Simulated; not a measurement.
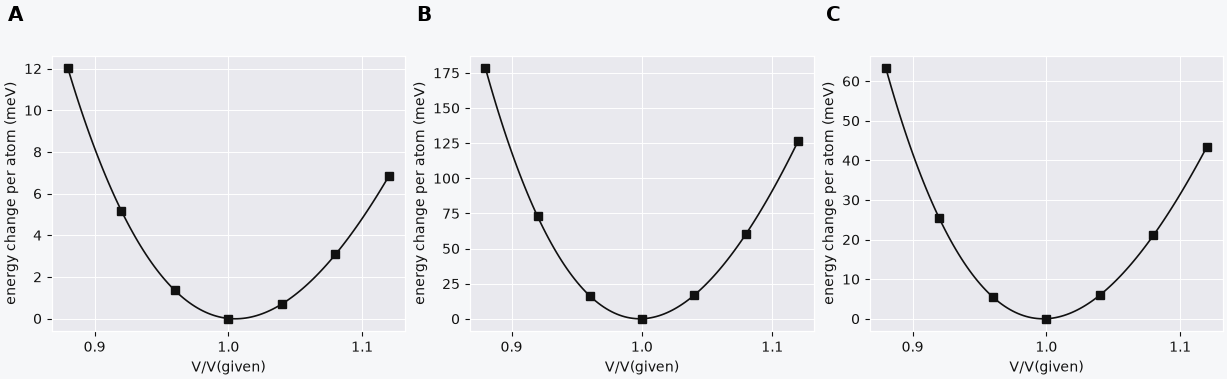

Each panel shows the energy change per atom against V/V(given) for one of these solids: Cs, P6_3/mmc (No. 194), 124.9 Å³/atom; Se, Fm-3m (No. 225), 22.9 Å³/atom; Ta, P6/mmm (No. 191), 19.3 Å³/atom.

How it was computed, with an electronic-structure code: plane-wave DFT, scalar-relativistic PAW made under PBE with cores redone for the functional, no dispersion; the given relaxed cell is scaled uniformly, energy at zero smearing counts from the unscaled cell, pressure at the given Fermi-Dirac smearing is positive in compression. Level: BLYP, no spin polarisation.

### Which panel belongs to which solid?

A is Cs (energy change per atom from 0.00 meV to 12.02 meV, V0 125.5 Å³/atom, B0 1.6 GPa); B is Ta (energy change per atom from 0 meV to 178 meV, V0 19.23 Å³/atom, B0 172 GPa); C is Se (energy change per atom from 0.00 meV to 63.28 meV, V0 22.89 Å³/atom, B0 50.3 GPa).

Cost: 21 timed runs behind this (BLYP equation of state) needed 1.1 to 6.7 s of wall time each (median 1.3 s), on 2 threads of various AMD EPYC and Intel Xeon processors. The hosts were shared with other jobs. The program was a development build.
